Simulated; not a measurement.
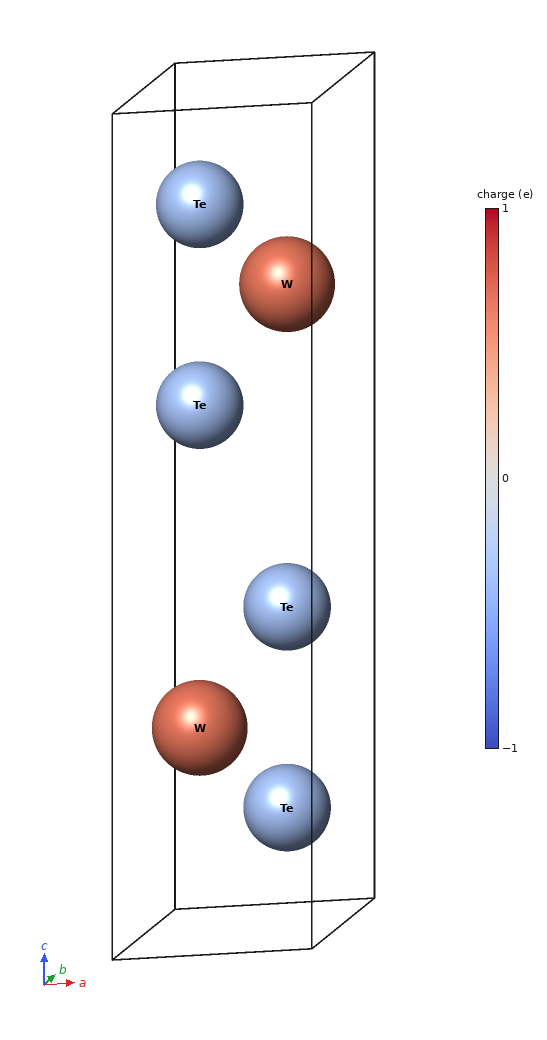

Shown here is a spheres-only view of the crystal, taken slightly off an axis. One simulation cell is framed, with atoms on its boundary repeated. The atoms of this Te2W cell are coloured by their Bader charge.

Run with an electronic-structure code, DFT, PAW plane waves, PBE, spin-orbit and these settings: plane waves up to 420 eV, an 8×8×2 k-point grid, Fermi-Dirac smearing of 0.023 eV, no moments seeded, so the run stays non-magnetic, spinor wavefunctions.

> Who donates electrons here and who accepts them?

Most positive: W; most negative: Te. Charges: about Te -0.3 e; W +0.7 e.

The structure was taken from a generated cell, made by putting these elements into a known structure type (the compound may or may not exist in this form). The geometry was optimised with DFT, PAW plane waves, PBE, spin-orbit.

The run behind this (6 atoms in its input) needed 12 min (wall time) on 2 threads of Arm Neoverse N1. The host was shared with other jobs. The program was a development build.
